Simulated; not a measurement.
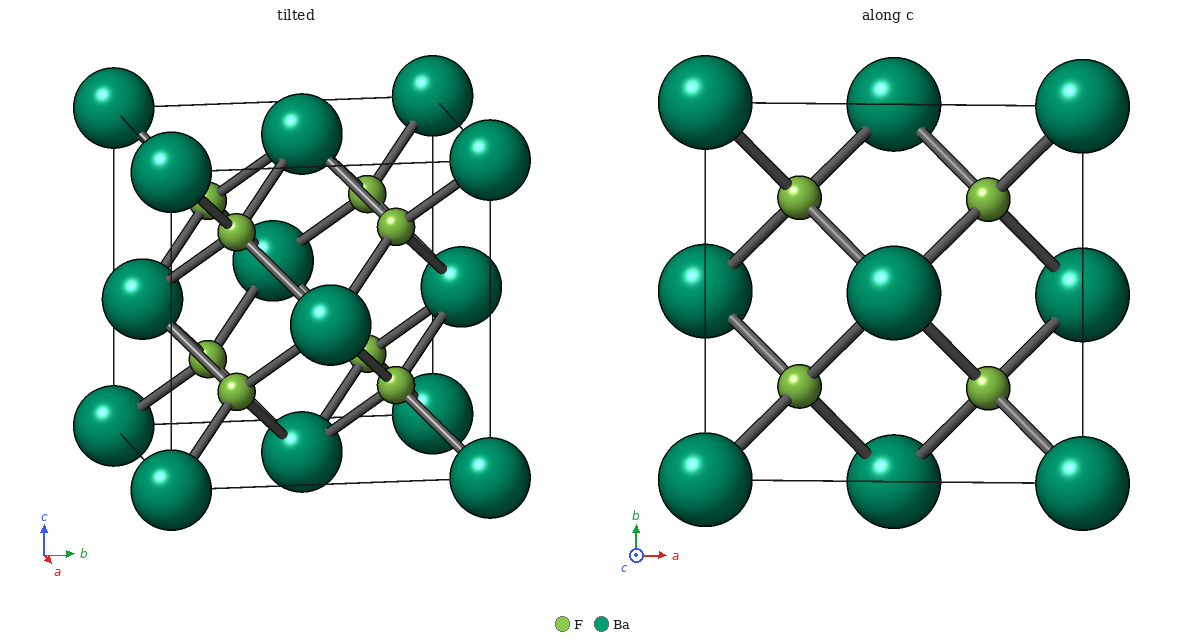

Crystal structure, ball-and-stick style, seen slightly off an axis and along the c axis. The edges of the drawn cell (a repeat of the simulation cell) are marked.

BaF$_{2}$, a = 6.194 Å, b = 6.194 Å, c = 6.194 Å, α = 90.00°, β = 90.00°, γ = 90.57°. Strictly the space group is Immm (No. 71, within 0.01 Å). It is a distorted form of a face-centred cubic structure, space group Fm-3m (No. 225) within 0.25 Å: fluorite (CaF₂ type). Provenance: a structure type filled with these elements by a generator (whether the compound takes this form wasn't checked). The cell was then strained or its atoms displaced on purpose. It was run through an electronic-structure code as a DFT input.

This one geometry was computed with an electronic-structure code (DFT, plane waves, PAW) at three levels of theory: HSE06, PBE and r2SCAN. It was relaxed with r2SCAN and then strained.

**How does the band gap change with the level of theory?**

PBE: a gap of 6.84 eV, indirect; r2SCAN: a gap of 7.41 eV, indirect; HSE06: a gap of 8.76 eV, indirect.

**Collect the results in a table.**

| level | cutoff (eV) | k-mesh of the run's cell | gap (eV) | pressure (GPa) |
| --- | --- | --- | --- | --- |
| HSE06 | 420 | 6×6×6 | 8.76 | 0.4 |
| PBE | 420 | 8×8×8 | 6.84 | 1.4 |
| r2SCAN | 500 | 8×8×8 | 7.41 | 0.0 |

Gaps are taken on the k-mesh, the band path or extra points of each run.

Wall-clock times with 3 atoms in the input: PBE single point, 1.9 s; r2SCAN single point, 5.4 s; HSE06 single point, 65 s. They ran on 4 threads of Arm Neoverse V1. Launch command: `dft run input.yaml --threads 4 --pin off --max-ram 4608MiB --backend cpu --events-out ev --progress --plain --runs-dir out`. Each time covers all that its run computed. The hosts were shared with other jobs. The program was a development build.
